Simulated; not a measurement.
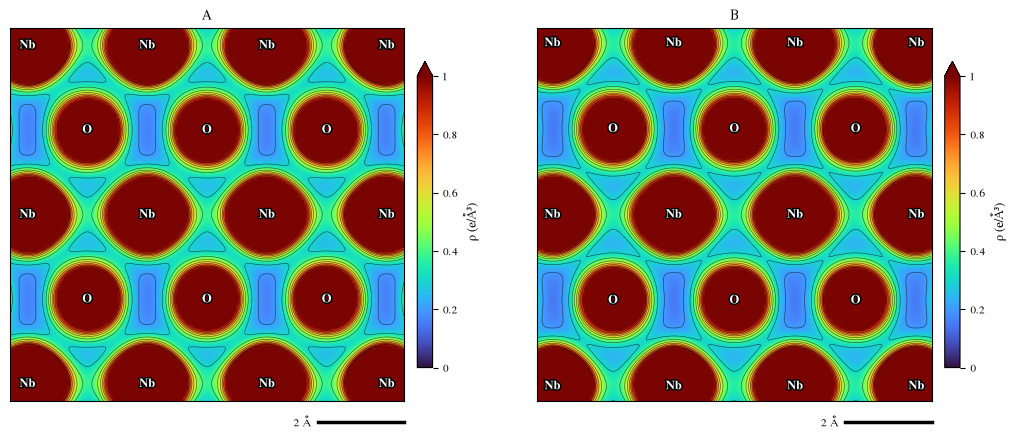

NbO. The valence charge density (pseudo) of two cells that differ in size, on the (101̄) plane of each (indices in the axes of the calculation cell), at one length scale and on one colour scale: B has 11.1 Å³ an atom and A 10.7.

Level of theory: DFT PBEsol, scalar-relativistic, plane waves, PAW.

In a PAW calculation such maps are meaningful between the atoms, not at the nuclei.

The larger cell:

```xyz
2
Lattice="2.8122 0.0000 0.0000 0.0000 2.8122 0.0000 0.0000 0.0000 2.8122" Properties=species:S:1:pos:R:3 pbc="T T T"
Nb    0.0000    0.0000    0.0000
O     1.4061    1.4061    1.4061
```

The smaller cell: a = 2.776 Å, b = 2.776 Å, c = 2.776 Å, α = 90.00°, β = 90.00°, γ = 90.00°.

### What does the compression do to the bonding and the properties?

From the larger cell to the smaller, the shortest Nb–Nb contact goes from 2.81 to 2.78 Å, and the density at its midpoint from 0.36 to 0.38 e/Å³; Nb–O goes from 2.44 to 2.40 Å, and the density at its midpoint from 0.3 to 0.32 e/Å³; the pressure goes from −9 to 0.0 GPa.

Timing: of two timed runs behind this (inputs of 2 atoms), the shorter needed 9.5 s of wall time and the longer 12 s, on 4 threads of Intel Xeon at 2.5 GHz (Skylake/Cascade Lake). Among them: PBEsol single point, 9.5 s. The hosts were shared, and the program was a development build.
